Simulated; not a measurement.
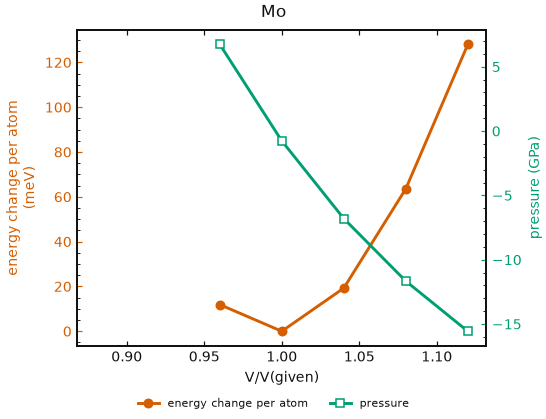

Plotted: energy change per atom and pressure against V/V(given) for Mo, space group Pm-3m (No. 221).

Cell as given: a = 2.643 Å, b = 2.643 Å, c = 2.643 Å, α = 90.00°, β = 90.00°, γ = 90.00°; 1 atom.

Method: plane-wave DFT, scalar-relativistic PAW made under PBE with cores redone for the functional, no dispersion; the given relaxed cell is scaled uniformly, energy at zero smearing counts from the unscaled cell, pressure at the given Fermi-Dirac smearing is positive in compression. Level: BLYP, no spin polarisation.

```json
{"setting": "wave cutoff", "value": "420 eV"}
{"setting": "smearing width", "value": "0.1 eV"}
{"setting": "k mesh", "value": "13×13×13"}
```

V(given) is 18.46 Å³/atom.

The points at V/V(given) 0.88 and 0.92 are left out of the plot. What values does the calculation give there?

```
V/V(given)  energy change per atom (meV)  pressure (GPa)
      0.88                           161           27.65
      0.92                            63           16.06
```

Timing: 7 timed runs behind this (BLYP equation of state) took 0.74 to 1.2 s of wall time each (median 0.92 s), on 2 threads of Arm Neoverse V1. Launch command: `dft run input.yaml --threads 2 --pin off --max-ram 5120MiB --backend cpu --events-out ev --progress --plain --runs-dir out`. The hosts were shared, and the program was a development build.
